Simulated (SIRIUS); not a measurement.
**Energy of PtTe along an even scaling of the cell**

System: PtTe (F-43m, 2 atoms in the cell).
Method: Kohn-Sham DFT of a periodic cell, PBE, dojo-sr-pbe-0.4.1-standard, no spin polarisation (SIRIUS 7.10.0).

The 7 runs differ only in the geometry, by an even scaling of the cell at fixed fractional positions. The structure was made by swapping elements on the sites of another compound; it need not be a known phase.

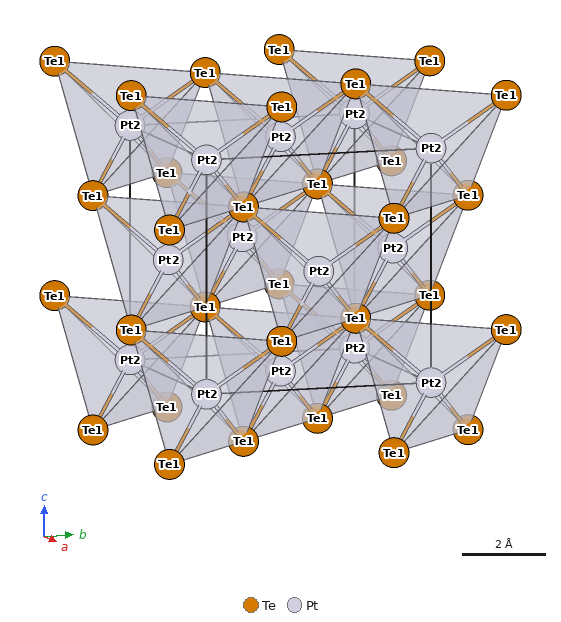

Figure 1. The structure of run 4 (polyhedral view of the cell 4 times as large as that of the calculation, set on its symmetry axes, seen slightly off an axis; polyhedra are completed across the faces of the cell; atoms are numbered from 1 in the order of the input). An atom can appear more than once, as a periodic image.

## Input of run 4
```
{
  "control": {
    "processing_unit": "cpu",
    "verbosity": 2,
    "num_bands_to_print": 26,
    "print_forces": true,
    "print_stress": true
  },
  "parameters": {
    "electronic_structure_method": "pseudopotential",
    "xc_functionals": ["XC_GGA_X_PBE", "XC_GGA_C_PBE"],
    "gk_cutoff": 9.2,
    "pw_cutoff": 18.4,
    "ngridk": [8, 8, 8],
    "shiftk": [0, 0, 0],
    "smearing": "fermi_dirac",
    "smearing_width": 0.0018374661,
    "num_bands": 26,
    "num_mag_dims": 0,
    "num_dft_iter": 100,
    "energy_tol": 1e-08,
    "density_tol": 1e-06
  },
  "iterative_solver": {
    "type": "davidson",
    "min_tolerance": 1e-09,
    "tolerance_scale": [0.1, 0.25]
  },
  "mixer": {
    "type": "anderson",
    "beta": 0.7,
    "max_history": 8
  },
  "settings": {
    "tol_ne": 1e-10,
    "pseudo_grid_cutoff": 6.5
  },
  "unit_cell": {
    "lattice_vectors": [
      [0.0, 5.429236370738, 5.429236370738],
      [5.429236370738, 0.0, 5.429236370738],
      [5.429236370738, 5.429236370738, 0.0]
    ],
    "atom_coordinate_units": "lattice",
    "atom_types": ["Te", "Pt"],
    "atom_files": {
      "Pt": "Pt.json",
      "Te": "Te.json"
    },
    "atoms": {
      "Te": [
        [0.75, 0.75, 0.75]
      ],
      "Pt": [
        [0.0, 0.0, 0.0]
      ]
    }
  }
}
```

Command:
```bash
upf_to_json Pt.upf
upf_to_json Te.upf
OMP_NUM_THREADS=1 sirius.scf --input=sirius.json --output=out.json --task=0
```

Run 2 differs from it as follows:
```diff
-      [0.0, 5.429236370738, 5.429236370738],
-      [5.429236370738, 0.0, 5.429236370738],
-      [5.429236370738, 5.429236370738, 0.0]
+      [0.0, 5.3558593167, 5.3558593167],
+      [5.3558593167, 0.0, 5.3558593167],
+      [5.3558593167, 5.3558593167, 0.0]
```

## Results, with one run withheld

```csv
run,volume per atom (Å³),"free energy per atom, from the lowest run given (meV)",pressure (GPa)
1,22.292,351.06,31.60
2,22.766,?,?
3,23.241,190.65,22.86
4,23.715,128.48,19.16
5,24.189,76.67,15.85
6,24.663,34.16,12.88
7,25.138,0.00,10.21
```

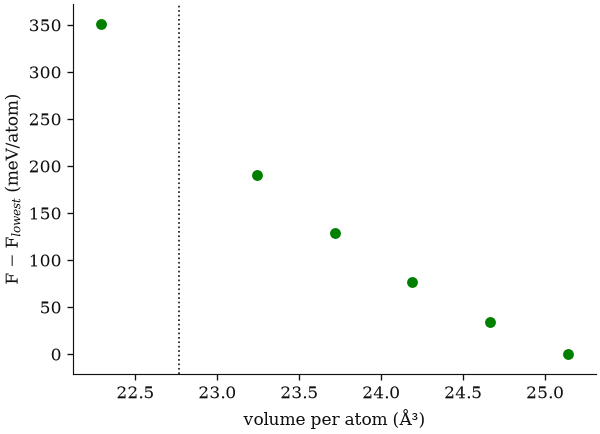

Figure 2. Free energy per atom of the runs given; the dotted line marks run 2.

What should run 2 give?

A cubic polynomial in V^(−2/3) (the Birch–Murnaghan form), fitted to the 6 runs given, misses them by at most 0.01 meV per atom. With x = V^(−2/3) − 0.12072 Å⁻², it reads F = 113.7 + 33806 x + 1.6142e+06 x² + 5.9748e+06 x³ (meV per atom). At run 2 it gives 264.51 meV per atom, and the run itself gives 264.39. The slope of the fit gives a pressure −dF/dV of 27.01 GPa there, and the run prints 26.99 GPa. The fit has no minimum inside this range.

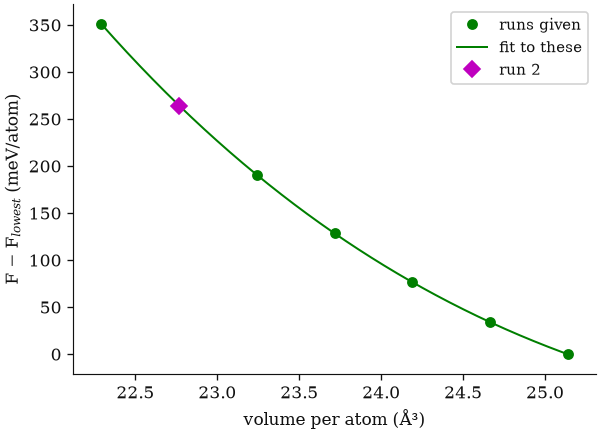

Figure 3. The fit and the withheld run.

## Some lines of the output (run 2)
```
[...]
[find] Free energy (E-TS)             :    -235.43110473 (Ha),    -470.86220946 (Ry)
[find] Efermi                         :       0.55156097
[find] Total energy                   :    -235.43064323 (Ha),    -470.86128646 (Ry)
[find] Free energy (E-TS)             :    -235.43110508 (Ha),    -470.86221016 (Ry)
[find] Efermi                         :       0.55163574
[find] Total energy                   :    -235.43064329 (Ha),    -470.86128658 (Ry)
[find] Free energy (E-TS)             :    -235.43110510 (Ha),    -470.86221020 (Ry)
[find] Efermi                         :       0.55162829
[find] Total energy                   :    -235.43064331 (Ha),    -470.86128662 (Ry)
[find] Free energy (E-TS)             :    -235.43110511 (Ha),    -470.86221021 (Ry)
[find] Efermi                         :       0.55162490
[find] Efermi                         :       0.55162534
[find] Free energy (E-TS)             :    -235.43110511 (Ha),    -470.86221022 (Ry)
[find] Efermi                         :       0.55162558
```

Notes: Spin–orbit coupling is left out, which matters for Pt.

Cost: 7 timed runs behind this (PBE single point; inputs of 2 atoms) took 58 to 63 s of wall time each (median 60 s), on one thread of Arm Neoverse V2. The hosts were shared, so the times are rough.
